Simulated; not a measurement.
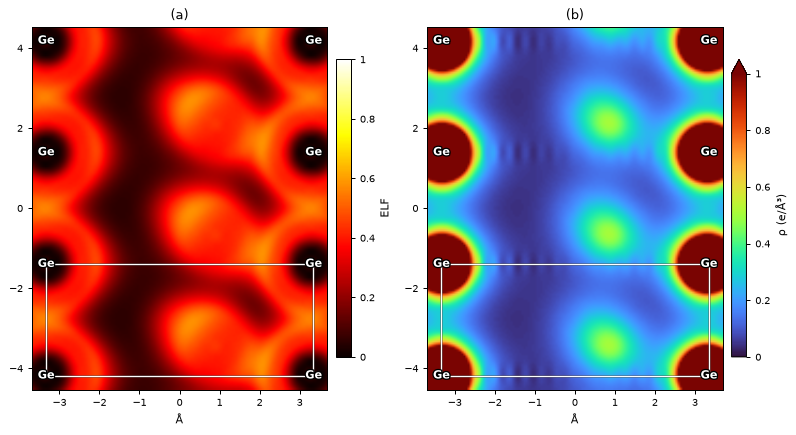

Figure. Ge. (a) ELF; (b) valence pseudo-density on the (100) plane of the conventional cell.

Space group P-4n2; a structure generated by program, which may or may not match a known phase.

Level of theory: DFT PBE, scalar-relativistic, plane waves, PAW.

> Describe what can be read from this map.

The section cuts through Ge sites.
Atoms just off the plane (Ge, 0.9 Å away) can leave unmarked features too.
Ge–Ge (2.79 Å): ρ at the midpoint is about 0.28 e/Å³; the ELF reaches about 0.55 near the midpoint.
Between the atoms the lowest density in this plane is 0.04 e/Å³.

Time and hardware: the PBE cell relaxation behind this (6 atoms in its input) took 7.8 min of wall time on one thread of Arm Neoverse V1, with a peak memory of 0.59 GiB. The host was shared, and the program was a development build.
